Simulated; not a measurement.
## Single-point calculation of EuO (part 1 of 3)

EuO (Fm-3m, 4 atoms in the cell), computed with DFT r2SCAN, scalar-relativistic, plane waves, PAW, spin-polarised.

The structure was built on a prototype by a generator; it need not be a known phase. It belongs to a series of runs on one base structure; here: random orbitals: harmonics, high filling. Figures and captions count atoms from 1; the log counts them from 0 in places.

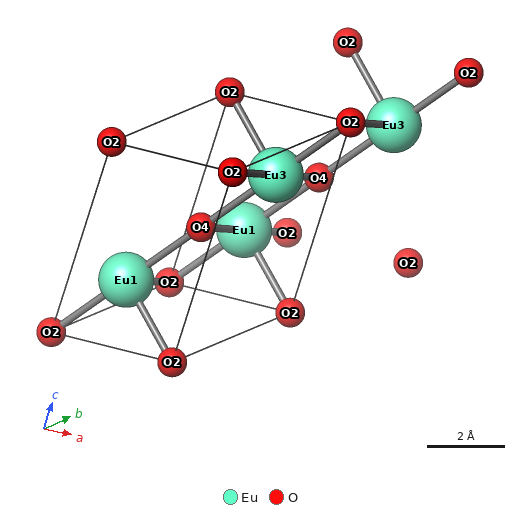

Figure 1. The structure as given in the input (ball-and-stick view of the reduced cell, repeated 1 × 2 × 1, seen at an oblique angle; atoms are numbered from 1 in the order of the input).

Key numbers

| quantity | value |
| --- | --- |
| outcome | converged |
| space group (tolerance 0.01 Å) | Fm-3m (225) |
| electrons treated | 46 |
| free energy | −18704.3724 eV |
| Fermi energy | 13.975 eV |
| gap on the k-point mesh | none (metallic) |
| net moment of the cell | 0.00 μB |
| integrated absolute moment | 13.84 μB |
| pressure | −5.07 GPa |
| largest force (length of the vector) | under 0.001 eV/Å |
| hardware | 4 threads of Arm Neoverse V2, 24 GiB of memory available, shared host |
| wall time | 11 s (CPU time 42 s) |
| peak memory | 0.73 GiB |

Notes

The program warns: no lower state was ruled out. DFT+U on an f shell has many self-consistent states, and spin–orbit coupling is left out here. The cell is under a tension of 5.1 GPa at this level, so it is not at its volume of zero pressure.

The input
```yaml
crystal:
  lattice:
    - [0.0, 2.57195197, 2.57195197]
    - [2.57195197, 0.0, 2.57195197]
    - [5.14390394, 5.14390394, 0.0]
  atoms:
    - { symbol: Eu, position: [0.5, 0.5, 0.25], spin: 7.0 }
    - { symbol: O, position: [0.0, 0.0, 0.0] }
    - { symbol: Eu, position: [0.5, 0.5, 0.75], spin: -7.0 }
    - { symbol: O, position: [0.0, 0.0, 0.5] }
basis:
  ecutwfc: 500
  ecutrho_ratio: 4
kpoints:
  mp_grid: { grid: [6, 6, 6] }
hamiltonian:
  xc: r2scan
  hubbard:
    sites:
      - { site: 0, l: f, u_eff: 0.0, starting_ns: [{ spin: up, occupation_matrix: s0up }, { spin: down, occupation_matrix: s0down }] }
      - { site: 2, l: f, u_eff: 0.0, starting_ns: [{ spin: up, occupation_matrix: s2up }, { spin: down, occupation_matrix: s2down }] }
    occupation_matrices:
      s0up:
        matrix:
          - [0.97, 0.0, 0.0, 0.0, 0.0, 0.0, 0.0]
          - [0.0, 0.97, 0.0, 0.0, 0.0, 0.0, 0.0]
          - [0.0, 0.0, 0.97, 0.0, 0.0, 0.0, 0.0]
          - [0.0, 0.0, 0.0, 0.97, 0.0, 0.0, 0.0]
          - [0.0, 0.0, 0.0, 0.0, 0.97, 0.0, 0.0]
          - [0.0, 0.0, 0.0, 0.0, 0.0, 0.97, 0.0]
          - [0.0, 0.0, 0.0, 0.0, 0.0, 0.0, 0.97]
      s0down:
        matrix:
          - [0.02, 0.0, 0.0, 0.0, 0.0, 0.0, 0.0]
          - [0.0, 0.02, 0.0, 0.0, 0.0, 0.0, 0.0]
          - [0.0, 0.0, 0.02, 0.0, 0.0, 0.0, 0.0]
          - [0.0, 0.0, 0.0, 0.02, 0.0, 0.0, 0.0]
          - [0.0, 0.0, 0.0, 0.0, 0.02, 0.0, 0.0]
          - [0.0, 0.0, 0.0, 0.0, 0.0, 0.02, 0.0]
          - [0.0, 0.0, 0.0, 0.0, 0.0, 0.0, 0.02]
      s2up:
        matrix:
          - [0.02, 0.0, 0.0, 0.0, 0.0, 0.0, 0.0]
          - [0.0, 0.02, 0.0, 0.0, 0.0, 0.0, 0.0]
          - [0.0, 0.0, 0.02, 0.0, 0.0, 0.0, 0.0]
          - [0.0, 0.0, 0.0, 0.02, 0.0, 0.0, 0.0]
          - [0.0, 0.0, 0.0, 0.0, 0.02, 0.0, 0.0]
          - [0.0, 0.0, 0.0, 0.0, 0.0, 0.02, 0.0]
          - [0.0, 0.0, 0.0, 0.0, 0.0, 0.0, 0.02]
      s2down:
        matrix:
          - [0.97, 0.0, 0.0, 0.0, 0.0, 0.0, 0.0]
          - [0.0, 0.97, 0.0, 0.0, 0.0, 0.0, 0.0]
          - [0.0, 0.0, 0.97, 0.0, 0.0, 0.0, 0.0]
          - [0.0, 0.0, 0.0, 0.97, 0.0, 0.0, 0.0]
          - [0.0, 0.0, 0.0, 0.0, 0.97, 0.0, 0.0]
          - [0.0, 0.0, 0.0, 0.0, 0.0, 0.97, 0.0]
          - [0.0, 0.0, 0.0, 0.0, 0.0, 0.0, 0.97]
    ns_hold: until_converged
scf:
  occupations: { method: gaussian, width: 0.05 }
  lower_state_search: "off"
  max_iter: 150
output:
  forces: true
  stress: true
  eigenvalues: true
  populations: true
  hubbard: { sites: [{ site: 0, l: f }, { site: 2, l: f }] }
  write_density: true
  write_potential: true
  elf: true
  volumetric_format: npy
magnetization:
  spin_polarized: true
```

Launch command:
```bash
dft run input.yaml --threads 4 --pin off --max-ram 6144MiB --backend cpu --events-out ev --progress --plain --runs-dir out
```

What the program printed
```
Eu: projections on atomic orbitals take those of the free atom [Kr 4d10] 4f7 5s2 5p6 5d0 6s2, of charge +0.00 (hamiltonian.pseudopotentials.projection_atoms); the dataset's partial waves leave at most 1.0e-3 of an orbital's norm unspanned inside its sphere
O: projections on atomic orbitals take those of the free atom [He] 2s2 2p4, of charge +0.00 (hamiltonian.pseudopotentials.projection_atoms); the dataset's partial waves leave at most 1.9e-8 of an orbital's norm unspanned inside its sphere
Engine: dft, aarch64-unknown-linux-gnu
Pseudopotentials: kind: paw
Pseudopotential: Eu, paw, valence charge 17, recommended cutoff 500 eV (meta_gga), Eu.paw
Pseudopotential: O, paw, valence charge 6, recommended cutoff 500 eV (meta_gga), O.paw
Functional definition: r2SCAN
  parameter k0 = 0.174
  parameter k1 = 0.065
  parameter a1 = 4.9479
  exchange = r2scan_x(k0 = k0, k1 = k1, a1 = a1)
  correlation = r2scan_c
Crystal: 4 atoms, lattice volume = 68.053 Å³
Basis set: ecut = 500 eV, 1731 PW (Γ), exchange–correlation on 108×108×216 points (64 copies of the dense FFT grid, shifted against one another)
Bands: 36, of which v1, the nominal top of the filled ones, is band 23 counted from 1 (22 counted from 0)
Symmetry: 12 space group operations
Space group: R-3m (ITA 166), of the structure as read, at distance tolerance 4.1e-5 Å
Magnetic group: BNS 166.102 (UNI 1332), of the structure as read, at distance tolerance 4.1e-5 Å
k-points: 32 of 216
Non-local potential: Eu, projectors of the file, l = 0: 3, l = 1: 2, l = 2: 2, l = 3: 3
Non-local potential: O, projectors of the file, l = 0: 2, l = 1: 2, l = 2: 1
PAW form: soft (Blöchl's): semilocal exchange-correlation on the pseudo side does not see the compensation charge
PAW frozen core: Eu, regenerated for the run's functional (the file was generated under x = pbe(κ = 0.804, μ = 0.2195149727645171), c = pbe(β = 0.06672455060314922))
PAW frozen core: O, regenerated for the run's functional (the file was generated under x = pbe(κ = 0.804, μ = 0.2195149727645171), c = pbe(β = 0.06672455060314922))
PAW one-centre angular grid: Eu, 2702 points (default); XC on 160 Gauss nodes
PAW one-centre angular grid: O, 302 points (default); XC on 160 Gauss nodes
Initial density: superposition of atomic densities (chi_scale 0.1, normalization cell)
Starting moments: Σ|m| = 14 μB on 2 of 4 sites
Starting magnetic order: antiferromagnet; a translation exchanges its spin sublattices: spin-degenerate at every k-point
Initial wavefunctions: pseudopotential atomic-orbital guess
Functional: x = r2scan, c = r2scan; τ floored in thin density (d = 2e-4 eV/Å³)
```
